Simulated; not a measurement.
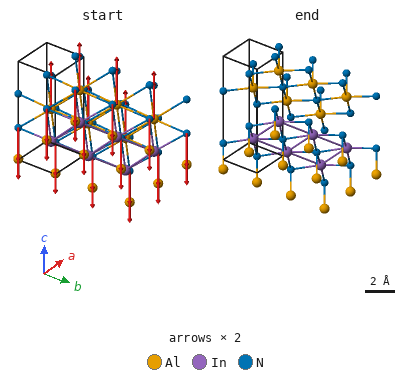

The structure of solid Al2InN3 (a generated structure, set up in P4mm) (coarse preliminary run) before (left) and after (right) a relaxation, at one scale. The red arrows give the displacements (the part carried along by the change of the cell is left out), magnified 2 times.

Style: ball-and-stick. Shown: the cell of the calculation, repeated 2 × 3 × 1 with one cell outlined, from a free direction.

Computed with DFT PBE, scalar-relativistic, plane waves, PAW. Set-up: plane-wave cutoff 420 eV; k-point mesh 6 × 6 × 2; occupations gaussian; smearing width 0.1 eV; collinear spin; cell and atoms relaxed; force threshold 0.04 eV/Å; at most 70 steps.

> Describe what moved and what it gained.

The largest move relative to the cell is that of an Al atom, 1.55 Å along +c. By element the largest moves are Al 1.55 Å, N 1.40 Å, In 0.16 Å. The volume changes by −13.1 %, with a = b 3.294 → 2.993 Å (−9.1 %), c 8.031 → 8.452 Å (+5.2 %). Among the contacts that change: Al–N 2.692 → 4.858 Å, Al–N 2.733 → 1.933 Å, Al–N 2.719 → 2.064 Å, Al–N 2.729 → 2.119 Å. Among the angles between lasting bonds that change: In–N–In 122.3° → 168.5°, In–N–In 76.5° → 89.4°. The space group stays P4mm (No. 99). Over 13 accepted moves (14 points after the start) the energy falls by 2194 meV per atom. The largest force component goes from 4.4 to 0.027 eV/Å. Pressure: −10.86 GPa at the start and −0.27 GPa at the end. At 1 point the geometry stayed and the basis and grid were re-selected for the new cell (energy shift of 1.2 meV per atom at most each time). The program noted that the starting moments weren't kept. Cost: 4.6 min on 1 thread of AMD EPYC (Zen 3) (shared host), peak memory 0.45 GiB.
